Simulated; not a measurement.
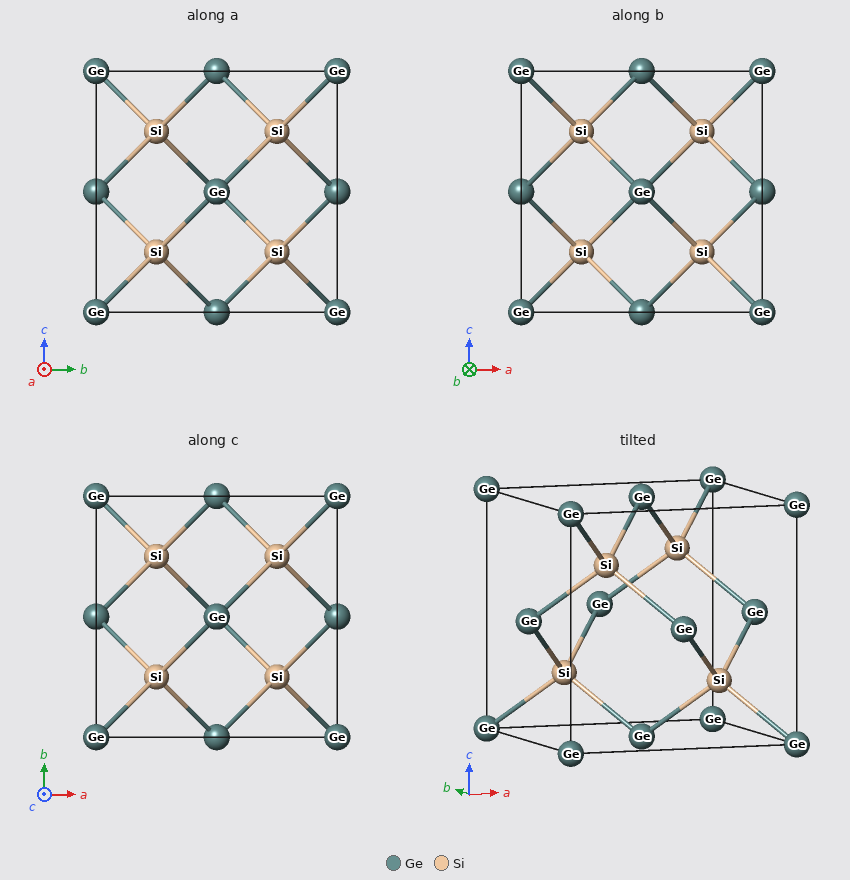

Figure: ball-and-stick view along the a axis, along the b axis, along the c axis and slightly off an axis. The wireframe shows the conventional unit cell.

Lattice parameters: a = 5.4973 Å, b = 5.4973 Å, c = 5.4973 Å, α = 90.000°, β = 90.000°, γ = 90.000°.

Q: From the views, write a CIF in P1 with every atom of the cell.

A:
```cif
data_structure
_symmetry_space_group_name_H-M 'P 1'
_symmetry_Int_Tables_number 1
_cell_length_a 5.4973
_cell_length_b 5.4973
_cell_length_c 5.4973
_cell_angle_alpha 90.000
_cell_angle_beta 90.000
_cell_angle_gamma 90.000
_cell_volume 166.13
loop_
_atom_site_label
_atom_site_type_symbol
_atom_site_fract_x
_atom_site_fract_y
_atom_site_fract_z
_atom_site_occupancy
Ge1 Ge 0.0000 0.0000 0.0000 1
Si1 Si 0.2500 0.2500 0.7500 1
Ge2 Ge 0.0000 0.5000 0.5000 1
Si2 Si 0.2500 0.7500 0.2500 1
Ge3 Ge 0.5000 0.0000 0.5000 1
Si3 Si 0.7500 0.2500 0.2500 1
Ge4 Ge 0.5000 0.5000 0.0000 1
Si4 Si 0.7500 0.7500 0.7500 1
```

The structure was taken from a structure type filled with these elements by a generator (whether the compound takes this form wasn't checked). Atoms and cell were optimised with DFT, LDA, plane waves, PAW.

Timing: the LDA relaxation behind this (2 atoms in its input) took 3.9 s of wall time on 2 threads (processor not recorded). The program was a development build.
